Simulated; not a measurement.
# What a change does: single-point calculation on C

System: C (P6₃/mmc, 8 atoms in the cell).
Method of run 1: DFT, PBE, plane waves, PAW, no spin polarisation.

The structure was built on a prototype by a generator. The geometry comes from this level: PBE. Text and figures count atoms from 1; the logs count them from 0 in places.

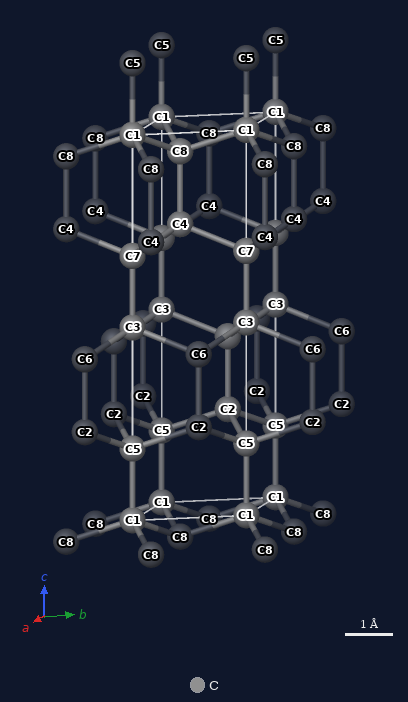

Figure 1. The structure (ball-and-stick view of the cell of the calculation, seen slightly off an axis; neighbours outside the cell are drawn fainter; atoms are numbered from 1 in the order of the input).

### The input, run 1
```yaml
crystal:
  lattice:
    - [2.5179974805, 0.0, 0.0]
    - [-1.2589987402, 2.1806497847, 0.0]
    - [0.0, 0.0, 8.3044643025]
  atoms:
    - { symbol: C, position: [0.0, 0.0, 0.0007812096] }
    - { symbol: C, position: [0.3333333333, 0.6666666667, 0.2492781312] }
    - { symbol: C, position: [0.0, 0.0, 0.5007812096] }
    - { symbol: C, position: [0.6666666667, 0.3333333333, 0.7492781312] }
    - { symbol: C, position: [0.0, 0.0, 0.1867187904] }
    - { symbol: C, position: [0.3333333333, 0.6666666667, 0.4382218688] }
    - { symbol: C, position: [0.0, 0.0, 0.6867187904] }
    - { symbol: C, position: [0.6666666667, 0.3333333333, 0.9382218688] }
kpoints:
  mp_grid: { grid: [9, 9, 4] }
hamiltonian:
  xc: pbe
scf:
  occupations: { method: fixed }
  n_extra_bands: 6
output:
  forces: true
  stress: true
  eigenvalues: true
```

Command:
```bash
dft run input.yaml --threads 2 --pin off --max-ram 3686MiB --backend cpu --events-out ev --progress --plain --runs-dir out
```

Hardware: 2 threads of Arm Neoverse V1, 24 GiB of memory available, shared host.

### Output, shortened to warnings, some set-up lines, iterations and results (run 1)
```
Basis set: ecut = 420 eV, 909 PW (Γ), exchange–correlation on 36×36×120 points (8 copies of the dense FFT grid, shifted against one another)
Symmetry: 24 space group operations
k-points: 36 of 324
Initial density: superposition of atomic densities (neutral atoms: chi_scale 0, normalization atom), corrected by the library's trained network
[...]
SCF iter   1: F=—  HF=-2006.389842 eV  |F-HF|=—  |Δ(HF+E_count)|=         —  Δρ=3.00e-3  dr2=3.00e-3  ethr=1.77e-3  ⟨swp⟩=4.8  Hψ=3528  notcnv=0  defer=129
SCF iter   2: F=—  HF=-2006.389360 eV  |F-HF|=—  |Δ(HF+E_count)|=   4.81e-4  Δρ=1.37e-3  dr2=3.94e-4  ethr=9.36e-6  ⟨swp⟩=2.5  Hψ=1657  notcnv=0  defer=144
SCF iter   3: F=—  HF=-2006.389479 eV  |F-HF|=—  |Δ(HF+E_count)|=   1.18e-4  Δρ=6.17e-4  dr2=9.55e-5  ethr=1.23e-6  ⟨swp⟩=2.1  Hψ=1255  notcnv=0  defer=142
SCF iter   4: F=—  HF=-2006.389507 eV  |F-HF|=—  |Δ(HF+E_count)|=   2.88e-5  Δρ=2.27e-4  dr2=7.03e-6  ethr=2.98e-7  ⟨swp⟩=2.1  Hψ=1145  notcnv=0  defer=75
SCF iter   5: F=—  HF=-2006.389516 eV  |F-HF|=—  |Δ(HF+E_count)|=   8.85e-6  Δρ=3.50e-5  dr2=1.85e-7  ethr=2.20e-8  ⟨swp⟩=2.2  Hψ=1330  notcnv=0  defer=82
SCF iter   6: F=-2006.389517 eV  HF=-2006.389516 eV  |F-HF|=1.30e-9  |Δ(HF+E_count)|=   2.14e-7  Δρ=2.35e-6  dr2=1.65e-9  ethr=3.13e-10  ⟨swp⟩=9.9  Hψ=3808  notcnv=0
SCF 1 converged in 6 iterations: F = -2006.389517 eV  dr2 = 1.65e-9
SCF converged after 6 iterations
Free energy (F): -2006.389517 eV
Harris-Foulkes:  -2006.389516 eV  (|F-HF|=1.30e-9)
Internal energy: -2006.389517 eV  (E = F + TS)
E sigma→0 (E₀):  -2006.389517 eV
Fermi energy:    13.355147 eV
--- Per-component energies (eV) ---
  E_band       = 136.870531
  E_kinetic    = 736.739456
  E_local      = -492.901151  (includes V_loc(G=0)·N_el)
  E_nonlocal   = 213.111555
  E_hartree    = 108.236166
  E_xc         = -389.418243
  E_vxc        = -483.428426  (∫ρ·V_xc dr)
  E_paw        = -793.630556  (= ΣΔE_a)
  E_vpaw       = -53.123242  (= ΣTr[D̂ρ^β])
  E_aug_tail   = 0.000070  (compensation charges beyond the density's cutoff)
  E_ewald      = -1388.526813
  E_smearing   = -0.000000  (= −TS)
  E_closure    = 0.000000  (closes the sum)
  Σ components = -2006.389517   (vs F -2006.389517, Δ=0.00e0)
--- Forces (eV/Å), atoms counted from 1 ---
  atom   1  C      0.00000000     0.00000000    -0.00038775
  atom   2  C      0.00000000     0.00000000    -0.00055693
  atom   3  C      0.00000000    -0.00000000    -0.00038775
  atom   4  C     -0.00000000    -0.00000000    -0.00055693
  atom   5  C      0.00000000    -0.00000000     0.00038775
  atom   6  C      0.00000000     0.00000000     0.00055693
  atom   7  C      0.00000000     0.00000000     0.00038775
  atom   8  C     -0.00000000    -0.00000000     0.00055693
  max |Σ_I F_I| component: 3.70e-17 eV/Å
--- Stress (GPa, compression-positive) ---
        0.030426       0.000000       0.000000
        0.000000       0.030426       0.000000
        0.000000       0.000000       0.019897
  P = ⅓ Tr σ = 0.0269 GPa (0.269 kbar)
```

The input of run 2 differs as follows (lines with − go, lines with + come):
```diff
-    - [2.5179974805, 0.0, 0.0]
-    - [-1.2589987402, 2.1806497847, 0.0]
-    - [0.0, 0.0, 8.3044643025]
+    - [2.4925614234, 0.0, 0.0]
+    - [-1.2462807117, 2.1586215132, 0.0]
+    - [0.0, 0.0, 8.2205750892]
```

Predict how the results change.

With the same functional and potentials, run 2 lies 7.3 meV per atom higher. The gap on the mesh goes from 4.56 to 4.63 eV. The pressure goes from 0.03 to 13.99 GPa. The largest force goes from 0.001 to 0.025 eV/Å. The volume per atom goes from 5.70 to 5.53 Å³. The cell is scaled evenly with the atoms at fixed fractional positions, so −ΔP/Δ ln V estimates the bulk modulus midway between the two volumes: about 460 GPa. The number of SCF iterations is the same. The plane waves at Γ go from 909 to 849.

### Output, shortened to warnings, some set-up lines, iterations and results (run 2)
```
Basis set: ecut = 420 eV, 849 PW (Γ), exchange–correlation on 36×36×120 points (8 copies of the dense FFT grid, shifted against one another)
Symmetry: 24 space group operations
k-points: 36 of 324
Initial density: superposition of atomic densities (neutral atoms: chi_scale 0, normalization atom), corrected by the library's trained network
[...]
SCF iter   1: F=—  HF=-2006.331143 eV  |F-HF|=—  |Δ(HF+E_count)|=         —  Δρ=3.50e-3  dr2=3.53e-3  ethr=1.77e-3  ⟨swp⟩=4.6  Hψ=3514  notcnv=0  defer=129
SCF iter   2: F=—  HF=-2006.330635 eV  |F-HF|=—  |Δ(HF+E_count)|=   5.08e-4  Δρ=1.63e-3  dr2=5.41e-4  ethr=1.10e-5  ⟨swp⟩=2.4  Hψ=1651  notcnv=0  defer=142
SCF iter   3: F=—  HF=-2006.330743 eV  |F-HF|=—  |Δ(HF+E_count)|=   1.08e-4  Δρ=7.05e-4  dr2=1.30e-4  ethr=1.69e-6  ⟨swp⟩=2.1  Hψ=1268  notcnv=0  defer=142
SCF iter   4: F=—  HF=-2006.330768 eV  |F-HF|=—  |Δ(HF+E_count)|=   2.50e-5  Δρ=2.18e-4  dr2=5.59e-6  ethr=4.05e-7  ⟨swp⟩=2.1  Hψ=1124  notcnv=0  defer=81
SCF iter   5: F=—  HF=-2006.330770 eV  |F-HF|=—  |Δ(HF+E_count)|=   1.54e-6  Δρ=4.13e-5  dr2=2.35e-7  ethr=1.75e-8  ⟨swp⟩=2.3  Hψ=1328  notcnv=0  defer=62
SCF iter   6: F=-2006.330770 eV  HF=-2006.330770 eV  |F-HF|=1.11e-9  |Δ(HF+E_count)|=   2.50e-7  Δρ=2.54e-6  dr2=1.64e-9  ethr=3.13e-10  ⟨swp⟩=10.1  Hψ=3807  notcnv=0
SCF 1 converged in 6 iterations: F = -2006.330770 eV  dr2 = 1.64e-9
SCF converged after 6 iterations
Free energy (F): -2006.330770 eV
Harris-Foulkes:  -2006.330770 eV  (|F-HF|=1.11e-9)
Internal energy: -2006.330770 eV  (E = F + TS)
E sigma→0 (E₀):  -2006.330770 eV
Fermi energy:    13.918180 eV
--- Per-component energies (eV) ---
  E_band       = 148.551212
  E_kinetic    = 745.211062
  E_local      = -484.037076  (includes V_loc(G=0)·N_el)
  E_nonlocal   = 214.634461
  E_hartree    = 106.548951
  E_xc         = -391.621811
  E_vxc        = -486.322543  (∫ρ·V_xc dr)
  E_paw        = -794.369990  (= ΣΔE_a)
  E_vpaw       = -54.032749  (= ΣTr[D̂ρ^β])
  E_aug_tail   = 0.000066  (compensation charges beyond the density's cutoff)
  E_ewald      = -1402.696432
  E_smearing   = -0.000000  (= −TS)
  E_closure    = 0.000000  (closes the sum)
  Σ components = -2006.330770   (vs F -2006.330770, Δ=0.00e0)
--- Forces (eV/Å), atoms counted from 1 ---
  atom   1  C     -0.00000000     0.00000000     0.01086570
  atom   2  C      0.00000000    -0.00000000     0.02531359
  atom   3  C     -0.00000000    -0.00000000     0.01086570
  atom   4  C      0.00000000    -0.00000000     0.02531359
  atom   5  C     -0.00000000    -0.00000000    -0.01086570
  atom   6  C      0.00000000    -0.00000000    -0.02531359
  atom   7  C     -0.00000000     0.00000000    -0.01086570
  atom   8  C      0.00000000    -0.00000000    -0.02531359
  max |Σ_I F_I| component: 1.85e-16 eV/Å
--- Stress (GPa, compression-positive) ---
       13.965802      -0.000000      -0.000000
        0.000000      13.965802      -0.000000
       -0.000000      -0.000000      14.050248
  P = ⅓ Tr σ = 13.9940 GPa (139.940 kbar)
```

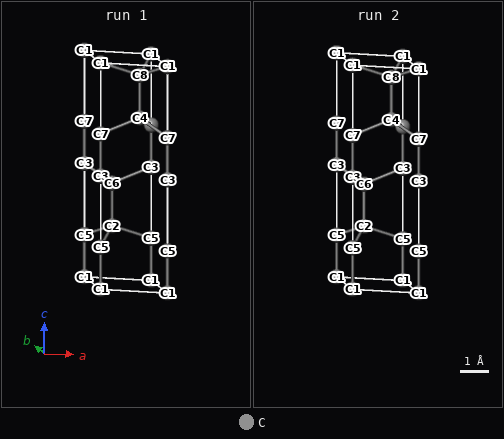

Figure 2. The two input geometries at one scale (ball-and-stick view of the cell of the calculation, seen slightly off an axis). No atom moves by more than 0.005 Å relative to the cell. The drawn cell changes as follows: a = b 2.518 → 2.493 Å (−1.0 %), c 8.304 → 8.221 Å (−1.0 %); the volume changes by −3.0 %. Among the contacts that change: C2–C6 1.569 → 1.553 Å, C1–C5 1.544 → 1.529 Å.

### The two runs side by side

| quantity | run 1 | run 2 |
| --- | --- | --- |
| outcome | converged | converged |
| free energy per atom (eV) | −250.7987 | −250.7913 |
| gap on the mesh (eV) | 4.56 | 4.63 |
| pressure (GPa) | 0.03 | 13.99 |
| volume per atom (Å³) | 5.70 | 5.53 |
| largest force (eV/Å) | 0.001 | 0.025 |
| SCF iterations | 6 | 6 |
| irreducible k-points | 36 | 36 |
| plane waves at Γ | 909 | 849 |
| wall time (shared host) | 1.1 s | 1 s |

For run 2: The cell is under a pressure of 14.0 GPa at this level, so it is not at its volume of zero pressure.
